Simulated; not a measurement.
# armchair GaN nanoribbon (N = 8, H edges): bands under strain, part 2 of 3

Aim: is the armchair GaN nanoribbon (N = 8, H edges) a metal or a semiconductor?

DFT PBE, plane waves, PAW; relaxation of a wire's period (the session's first sound run).

So far. Step 2 (The relaxed wire): The cell's length comes to 5.570 Å with spin left out.

### 3. The perfect wire

This step: DFT PBE, plane waves, PAW; bands of a perfect wire.

At the relaxed period the bands are computed along the axis; those that cross an energy going forward count the channels that a perfect wire would open there.

Input file input.yaml:

```yaml
crystal:
  lattice:
    - [20.865, 0.0, 0.0]
    - [0.0, 7.0, 0.0]
    - [0.0, 0.0, 5.5697963907]
  atoms:
    - { symbol: Ga, position: [0.229406932, 0.5, 0.996463696] }
    - { symbol: Ga, position: [0.384334414, 0.5, 0.0036948] }
    - { symbol: Ga, position: [0.538200322, 0.5, 0.003429204] }
    - { symbol: Ga, position: [0.691696926, 0.5, 0.004416879] }
    - { symbol: "N", position: [0.234113265, 0.5, 0.325022094] }
    - { symbol: "N", position: [0.384927425, 0.5, 0.336601384] }
    - { symbol: "N", position: [0.538733111, 0.5, 0.336622993] }
    - { symbol: "N", position: [0.692787011, 0.5, 0.336956849] }
    - { symbol: H, position: [0.835605165, 0.5, 0.359558785] }
    - { symbol: H, position: [0.192063697, 0.5, 0.417954035] }
    - { symbol: Ga, position: [0.308303074, 0.5, 0.504416879] }
    - { symbol: Ga, position: [0.461799678, 0.5, 0.503429204] }
    - { symbol: Ga, position: [0.615665586, 0.5, 0.5036948] }
    - { symbol: Ga, position: [0.770593068, 0.5, 0.496463696] }
    - { symbol: "N", position: [0.307212989, 0.5, 0.836956849] }
    - { symbol: "N", position: [0.461266889, 0.5, 0.836622993] }
    - { symbol: "N", position: [0.615072575, 0.5, 0.836601384] }
    - { symbol: "N", position: [0.765886735, 0.5, 0.825022094] }
    - { symbol: H, position: [0.164394835, 0.5, 0.859558785] }
    - { symbol: H, position: [0.807936303, 0.5, 0.917954035] }
kpoints:
  mp_grid: { grid: [1, 1, 15] }
  band_path: { path: ["Γ", Z], npoints: 90 }
scf:
  occupations: { method: fermi_dirac, width: 0.05 }
hamiltonian:
  xc: pbe
output:
  dos: { e_range: [-5, 4] }
  write_potential: true
  write_density: true
  volumetric_format: npy
```

On the command line:

```console
$ dft run input.yaml --threads 4 --pin off --max-ram 16384MiB --backend cpu --events-out ev --progress --plain --runs-dir out
```

Numbers of over 12 decimals in the logs are rounded to 6 here.

What it wrote:

```text
[...]
Crystal: 20 atoms, lattice volume = 813.497 Å³
Basis set: ecut = 420 eV, 15837 PW (Γ)
Bands: 94, of which v1, the nominal top of the filled ones, is band 74 counted from 1 (73 counted from 0)
Symmetry: 4 space group operations
[...]
k-points: 8 of 15 (time reversal used)
[...]
SCF iter   1: F=—  HF=-33400.901160 eV  |F-HF|=—  |Δ(HF+E_count)|=         —  Δρ=2.15e-3  dr2=3.07e-2  ethr=1.77e-3  ⟨swp⟩=6.0  Hψ=3262  notcnv=0  defer=11
[...]
SCF iter   8: F=-33400.919952 eV  HF=-33400.919952 eV  |F-HF|=3.76e-8  |Δ(HF+E_count)|=   3.00e-7  Δρ=1.68e-6  dr2=1.71e-8  ethr=6.76e-11  ⟨swp⟩=11.9  Hψ=3205  notcnv=0
SCF 1 converged in 8 iterations: F = -33400.919952 eV  dr2 = 1.71e-8
[...]
NSCF: frozen V_eff on 91 k-points
WARN: The output density's exchange-correlation potential varies sharply where the density is thin. Do not read a vacuum level from v_tot or v_xc, or from such a field of the output density. On a cell that repeats whose density bears no net charge and no dipole along the vacuum's axis use v_es (v_loc + v_h of the components); under efield.dipole_correction with no amplitude use v_es + v_field, which holds any externa [...]
SCF converged after 8 iterations
Free energy (F): -33400.919952 eV
[...]
Internal energy: -33400.919952 eV  (E = F + TS)
E sigma→0 (E₀):  -33400.919952 eV
Fermi energy:    -0.675197 eV
[...]
--- Band table (eV; the first three rows and the last of 8) ---
  k-point 0: bands = [... 70 lower, -2.1928, -2.1287, -2.0384, -1.9444, 0.5586, 1.4684, 2.4074, 2.5483, ... 16 higher]
  k-point 1: bands = [... 70 lower, -2.2282, -2.1345, -2.0651, -1.9622, 0.6103, 1.4839, 2.4034, 2.5458, ... 16 higher]
  k-point 2: bands = [... 70 lower, -2.3298, -2.1728, -2.1218, -2.0144, 0.7537, 1.5339, 2.3936, 2.5365, ... 16 higher]
  k-point 7: bands = [... 70 lower, -2.7759, -2.6339, -2.3716, -2.3148, 2.0556, 2.3096, 2.4374, 2.4702, ... 16 higher]
```

The job ended after 2.8 min (4 threads of Arm Neoverse V1, shared host; peak memory 4 GiB).

Numbers from this step:

| Item | Value |
| --- | --- |
| band gap | 2.503 eV |

Electronic bands along the path, in eV, zero at the Fermi level; v1 is the highest filled band, c1 the lowest empty one:

| point | v4 | v3 | v2 | v1 | c1 | c2 | c3 | c4 |
| --- | --- | --- | --- | --- | --- | --- | --- | --- |
| Γ | -1.52 | -1.45 | -1.36 | -1.27 | 1.23 | 2.14 | 3.08 | 3.22 |
| Z | -2.03 | -2.03 | -1.67 | -1.67 | 2.87 | 2.87 | 3.15 | 3.15 |

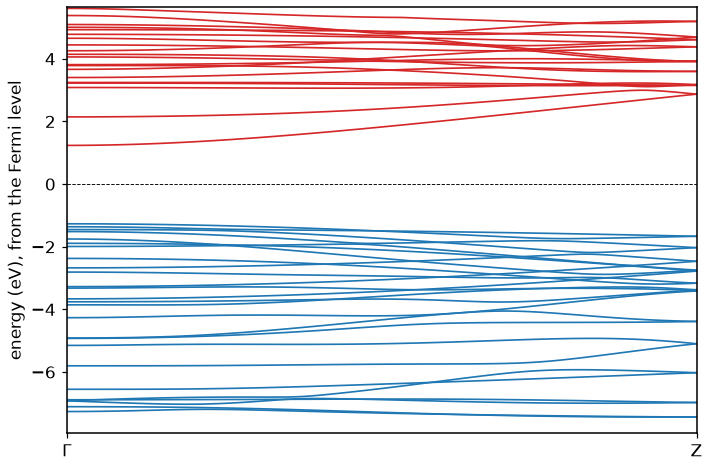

Electronic bands along the path; lines of filled and empty bands in two colours.

The gap is 2.50 eV, with spin left out.

On this path the gap is direct, 2.50 eV, with the valence top at Γ and the conduction bottom at Γ.

### 4. Strain along the wire, period over the relaxed period 0.96, k-mesh 1×1×12

This step: DFT PBE, plane waves, PAW; relaxation at a fixed period.

The period is set to 0.96 times the relaxed one and the atoms relax within it: strain changes bond lengths and angles, which shifts the bands against each other. Against the first PBE run of this kind, the mesh along the wire has 12 points against 15.

The cell differs from the one that the last finished run ended in (c 5.570 → 5.347 Å).

Changes to input.yaml since step 3:

```diff
@@ -4,3 +4,3 @@
     - [0.0, 7.0, 0.0]
-    - [0.0, 0.0, 5.5697963907]
+    - [0.0, 0.0, 5.3470045351]
   atoms:
@@ -27,3 +27,3 @@
 kpoints:
-  mp_grid: { grid: [1, 1, 15] }
+  mp_grid: { grid: [1, 1, 12] }
   band_path: { path: ["Γ", Z], npoints: 90 }
@@ -33,6 +33,6 @@
   xc: pbe
+relax:
+  max_steps: 40
+  f_tol: 0.02
 output:
-  dos: { e_range: [-5, 4] }
-  write_potential: true
-  write_density: true
-  volumetric_format: npy
+  stress: true
```

What it wrote:

```text
Warning: output.stress: scf.convergence.dr2_threshold = 1e-7 eV (the SCF's general default) is looser than the 2e-9 eV advised for a printed stress (1e-10 eV for each atom of the cell: 20). What an SCF threshold leaves in a stress goes as its square root, and in the free energy as the threshold itself, and one threshold admits the most on a small cell: [figures from the program's tests cut] Every solve of this run an [...]
[...]
Crystal: 20 atoms, lattice volume = 780.957 Å³
Basis set: ecut = 420 eV, 15215 PW (Γ), exchange–correlation on 288×96×72 points (8 copies of the dense FFT grid, shifted against one another)
Bands: 94, of which v1, the nominal top of the filled ones, is band 74 counted from 1 (73 counted from 0)
Symmetry: 4 space group operations
[...]
k-points: 7 of 12 (time reversal used)
[...]
SCF iter   1: F=—  HF=-33400.255042 eV  |F-HF|=—  |Δ(HF+E_count)|=         —  Δρ=2.17e-3  dr2=2.86e-2  ethr=1.77e-3  ⟨swp⟩=6.0  Hψ=2856  notcnv=0  defer=8
[...]
SCF iter   6: F=-33400.278596 eV  HF=-33400.278593 eV  |F-HF|=2.72e-6  |Δ(HF+E_count)|=   4.61e-6  Δρ=2.04e-5  dr2=3.10e-6  ethr=6.76e-9  ⟨swp⟩=5.0  Hψ=2330  notcnv=0
SCF 1 converged in 6 iterations: F = -33400.278596 eV  dr2 = 3.10e-6
[...]
relax step   1: F+E_penalty+E_count = -33400.27859576 eV  Δ(F+E_penalty+E_count) = +0.000e0 eV  max|allowed force component| = 1.297e0 eV/Å  Δτ_max = 0.0000 Å  (6 SCF iters, dr2 threshold 1.00e-5 eV, accepted)
[...]
SCF iter   5: F=-33400.498580 eV  HF=-33400.498626 eV  |F-HF|=4.58e-5  |Δ(HF+E_count)|=   3.47e-5  Δρ=9.67e-5  dr2=7.29e-5  ethr=6.76e-8  ⟨swp⟩=3.1  Hψ=2497  notcnv=0
SCF 2 converged in 5 iterations: F = -33400.498580 eV  dr2 = 7.29e-5
relax step   2: F+E_penalty+E_count = -33400.49857996 eV  Δ(F+E_penalty+E_count) = -2.200e-1 eV  max|allowed force component| = 6.416e-1 eV/Å  Δτ_max = 0.0813 Å  (5 SCF iters, dr2 threshold 1.00e-4 eV, accepted)
SCF iter   1: F=—  HF=-33400.624540 eV  |F-HF|=—  |Δ(HF+E_count)|=         —  Δρ=4.93e-3  dr2=1.19e-1  ethr=8.61e-4  ⟨swp⟩=4.1  Hψ=1564  notcnv=0  defer=91
[...]
SCF iter   6: F=-33400.592424 eV  HF=-33400.592428 eV  |F-HF|=4.52e-6  |Δ(HF+E_count)|=   7.95e-6  Δρ=3.19e-5  dr2=8.16e-6  ethr=1.74e-8  ⟨swp⟩=5.0  Hψ=2333  notcnv=0
SCF 3 converged in 6 iterations: F = -33400.592424 eV  dr2 = 8.16e-6
relax step   3: F+E_penalty+E_count = -33400.59242386 eV  Δ(F+E_penalty+E_count) = -9.384e-2 eV  max|allowed force component| = 1.474e-1 eV/Å  Δτ_max = 0.0618 Å  (6 SCF iters, dr2 threshold 2.57e-5 eV, accepted)
[...]
relax step   4: F+E_penalty+E_count = -33400.59278742 eV  Δ(F+E_penalty+E_count) = -3.636e-4 eV  max|allowed force component| = 1.052e-1 eV/Å  Δτ_max = 0.0227 Å  (6 SCF iters, dr2 threshold 1.36e-6 eV, accepted)
[...]
relax step   5: F+E_penalty+E_count = -33400.59445365 eV  Δ(F+E_penalty+E_count) = -1.666e-3 eV  max|allowed force component| = 1.802e-2 eV/Å  Δτ_max = 0.0158 Å  (6 SCF iters, dr2 threshold 6.92e-7 eV, accepted)
[...]
SCF iter   2: F=-33400.594454 eV  HF=-33400.594454 eV  |F-HF|=8.30e-9  |Δ(HF+E_count)|=   1.58e-5  Δρ=2.27e-6  dr2=3.14e-8  ethr=6.76e-11  ⟨swp⟩=3.0  Hψ=2370  notcnv=0
SCF 6 converged in 2 iterations: F = -33400.594454 eV  dr2 = 3.14e-8
relax step   6: F+E_penalty+E_count = -33400.59445368 eV  Δ(F+E_penalty+E_count) = -2.715e-8 eV  max|allowed force component| = 1.797e-2 eV/Å  Δτ_max = 0.0000 Å  (2 SCF iters, accepted)
[...]
the band table was solved once a step of the walk had ended and its energy, with any forces and stress, was formed, with the checks that follow a solve (3503 applications of the Hamiltonian). They found nothing against the state; the energy, forces and stress were not computed again (output.eigenvalues in the input reference)
[...]
SCF converged after 2 iterations
Free energy (F): -33400.594454 eV
[...]
Internal energy: -33400.594454 eV  (E = F + TS)
E sigma→0 (E₀):  -33400.594454 eV
Fermi energy:    -0.454356 eV
[...]
--- Forces (eV/Å), atoms counted from 1 ---
  atom   1  Ga    -0.01026906     0.00000000    -0.00047699
  atom   2  Ga    -0.00550975     0.00000000     0.00037094
  atom   3  Ga    -0.00150323     0.00000000     0.00150111
  atom   4  Ga     0.00836736     0.00000000     0.00481227
  atom   5  N      0.01662106     0.00000000    -0.01739145
  atom   6  N     -0.00101587     0.00000000    -0.00173185
  atom   7  N     -0.00154997     0.00000000     0.00007044
  atom   8  N     -0.01796863     0.00000000     0.00696227
  atom   9  H      0.00585020     0.00000000    -0.00115341
  atom  10  H     -0.00614326     0.00000000     0.00706851
  atom  11  Ga    -0.00836736     0.00000000     0.00481227
  atom  12  Ga     0.00150323     0.00000000     0.00150111
  atom  13  Ga     0.00550975     0.00000000     0.00037094
  atom  14  Ga     0.01026906     0.00000000    -0.00047699
  atom  15  N      0.01796863     0.00000000     0.00696227
  atom  16  N      0.00154997     0.00000000     0.00007044
  atom  17  N      0.00101587     0.00000000    -0.00173185
  atom  18  N     -0.01662106     0.00000000    -0.01739145
  atom  19  H     -0.00585020     0.00000000    -0.00115341
  atom  20  H      0.00614326     0.00000000     0.00706851
  max |Σ_I F_I| component: 6.37e-5 eV/Å
--- Stress (GPa, compression-positive) ---
        0.008760       0.000000       0.000000
        0.000000       0.237706       0.000000
        0.000000       0.000000       3.193905
  P = ⅓ Tr σ = 1.1468 GPa (11.468 kbar)
--- Band table (eV; the first three rows and the last of 7) ---
  k-point 0: bands = [... 70 lower, -1.9713, -1.9657, -1.8330, -1.7790, 0.8327, 1.7173, 2.6054, 2.7340, ... 16 higher]
  k-point 1: bands = [... 70 lower, -2.0286, -2.0239, -1.8799, -1.8072, 0.9063, 1.7402, 2.6070, 2.7191, ... 16 higher]
  k-point 2: bands = [... 70 lower, -2.1872, -2.0521, -2.0048, -1.8892, 1.1051, 1.8168, 2.6133, 2.6777, ... 16 higher]
  k-point 6: bands = [... 70 lower, -2.5804, -2.5804, -2.2347, -2.2347, 2.3884, 2.3884, 2.5613, 2.5613, ... 16 higher]
--- Relaxed structure (6 steps of the walk, 6 accepted, 0 SCFs on fresh bases) ---
  F+E_penalty+E_count = -33400.59445368 eV   max|allowed force component| = 1.797e-2 eV/Å
  atoms:
    - { symbol: Ga, position: [0.223535, 0.5, 0.991258] }
    - { symbol: Ga, position: [0.381941, 0.5, -0.00120221] }
    - { symbol: Ga, position: [0.538830, 0.5, -0.00111852] }
    - { symbol: Ga, position: [0.695234, 0.5, -0.000348946] }
    - { symbol: N, position: [0.228227, 0.5, 0.330715] }
    - { symbol: N, position: [0.382830, 0.5, 0.340969] }
    - { symbol: N, position: [0.539565, 0.5, 0.341141] }
    - { symbol: N, position: [0.696790, 0.5, 0.342191] }
    - { symbol: H, position: [0.840109, 0.5, 0.340899] }
    - { symbol: H, position: [0.187670, 0.5, 0.436217] }
    - { symbol: Ga, position: [0.304766, 0.5, 0.499651] }
    - { symbol: Ga, position: [0.461170, 0.5, 0.498881] }
    - { symbol: Ga, position: [0.618059, 0.5, 0.498798] }
    - { symbol: Ga, position: [0.776465, 0.5, 0.491258] }
    - { symbol: N, position: [0.303210, 0.5, 0.842191] }
    - { symbol: N, position: [0.460435, 0.5, 0.841141] }
    - { symbol: N, position: [0.617170, 0.5, 0.840969] }
    - { symbol: N, position: [0.771773, 0.5, 0.830715] }
    - { symbol: H, position: [0.159891, 0.5, 0.840899] }
    - { symbol: H, position: [0.812330, 0.5, 0.936217] }
```

Wall time 3.2 min (4 threads); peak memory 4 GiB; 13 min of CPU time.

The steps of the relaxation:

| step | energy less that of the first step (eV) | largest force component (eV/Å) |
| --- | --- | --- |
| 1 | 0.0000 | 1.2973 |
| 2 | -0.2200 | 0.6416 |
| 3 | -0.3138 | 0.1474 |
| 4 | -0.3142 | 0.1052 |
| 5 | -0.3159 | 0.0180 |
| 6 | -0.3159 | 0.0180 |

Forces are held to the 4 operations that the run works with; a distortion that breaks them can't arise in this run.

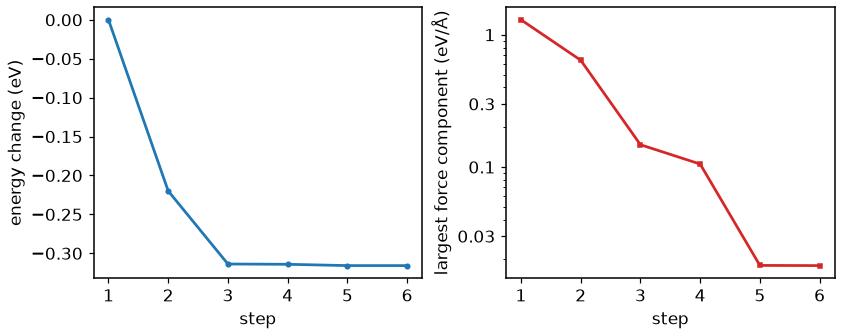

Energy and largest force along the relaxation.

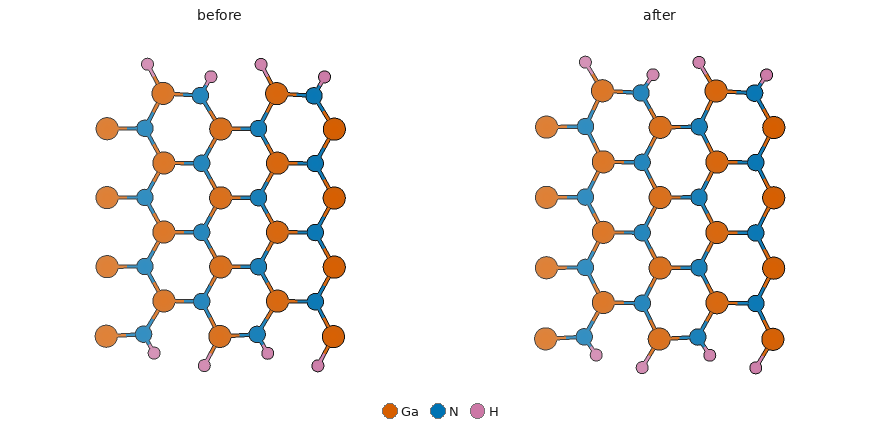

Before and after, at one scale.

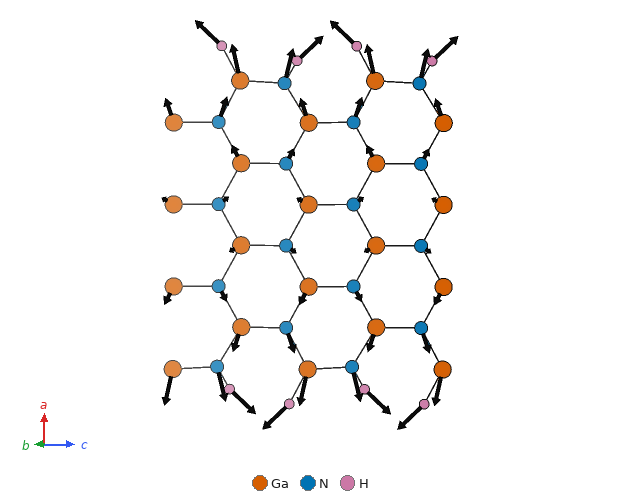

Displacements in the relaxation, exaggerated; the longest in the cell stands for 0.14 Å. 1×1×2 cells are drawn. Some periodic images of atoms are drawn too.

The atoms that moved most (Å):

| atom | dx | dy | dz | length |
| --- | --- | --- | --- | --- |
| H19 | -0.094 | 0.000 | -0.100 | 0.137 |
| H9 | 0.094 | 0.000 | -0.100 | 0.137 |
| H10 | -0.092 | 0.000 | 0.098 | 0.134 |
| H20 | 0.092 | 0.000 | 0.098 | 0.134 |
| N5 | -0.123 | 0.000 | 0.030 | 0.127 |
| N18 | 0.123 | 0.000 | 0.030 | 0.127 |
| Ga14 | 0.123 | 0.000 | -0.028 | 0.126 |
| Ga1 | -0.123 | 0.000 | -0.028 | 0.126 |

The relaxed structure:

```cif
data_structure
_symmetry_space_group_name_H-M 'P 1'
_symmetry_Int_Tables_number 1
_cell_length_a 20.8650
_cell_length_b 7.0000
_cell_length_c 5.3470
_cell_angle_alpha 90.000
_cell_angle_beta 90.000
_cell_angle_gamma 90.000
_cell_volume 780.96
loop_
_atom_site_label
_atom_site_type_symbol
_atom_site_fract_x
_atom_site_fract_y
_atom_site_fract_z
_atom_site_occupancy
Ga1 Ga 0.22354 0.50000 0.99126 1
Ga2 Ga 0.38194 0.50000 0.99880 1
Ga3 Ga 0.53883 0.50000 0.99888 1
Ga4 Ga 0.69523 0.50000 0.99965 1
N5 N 0.22823 0.50000 0.33072 1
N6 N 0.38283 0.50000 0.34097 1
N7 N 0.53957 0.50000 0.34114 1
N8 N 0.69679 0.50000 0.34219 1
H9 H 0.84011 0.50000 0.34090 1
H10 H 0.18767 0.50000 0.43622 1
Ga11 Ga 0.30477 0.50000 0.49965 1
Ga12 Ga 0.46117 0.50000 0.49888 1
Ga13 Ga 0.61806 0.50000 0.49880 1
Ga14 Ga 0.77646 0.50000 0.49126 1
N15 N 0.30321 0.50000 0.84219 1
N16 N 0.46043 0.50000 0.84114 1
N17 N 0.61717 0.50000 0.84097 1
N18 N 0.77177 0.50000 0.83072 1
H19 H 0.15989 0.50000 0.84090 1
H20 H 0.81233 0.50000 0.93622 1
```

Numbers from this step:

```yaml
band_gap: 2.612 eV
```

The electronic bands at the labelled points (eV, zero at the Fermi level; v1 is the highest filled band, c1 the lowest empty one):

| point | v4 | v3 | v2 | v1 | c1 | c2 | c3 | c4 |
| --- | --- | --- | --- | --- | --- | --- | --- | --- |
| Γ | -1.52 | -1.51 | -1.38 | -1.32 | 1.29 | 2.17 | 3.06 | 3.19 |
| Z | -2.13 | -2.13 | -1.78 | -1.78 | 2.84 | 2.84 | 3.02 | 3.02 |

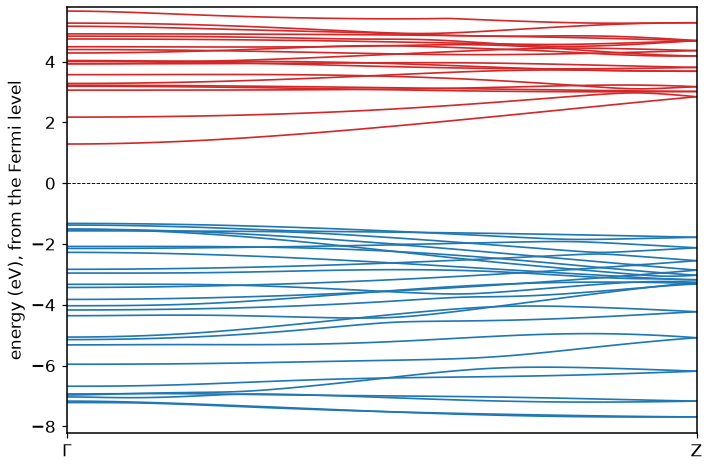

Electronic bands along the path; lines of filled and empty bands in two colours.

The gap is 2.61 eV, against 2.50 eV under PBE at the relaxed period.

(Continued in part 3 of 3.)

[Logs are printed without paths, hosts, clocks, repeated set-up lines and the standing remarks that a program may print on its own settings, such as how far it seeks lower states.]

[Hosts, paths, dates, database ids (printed as entryN), source tags and the programs' standing remarks are cut or masked in the printed files.]
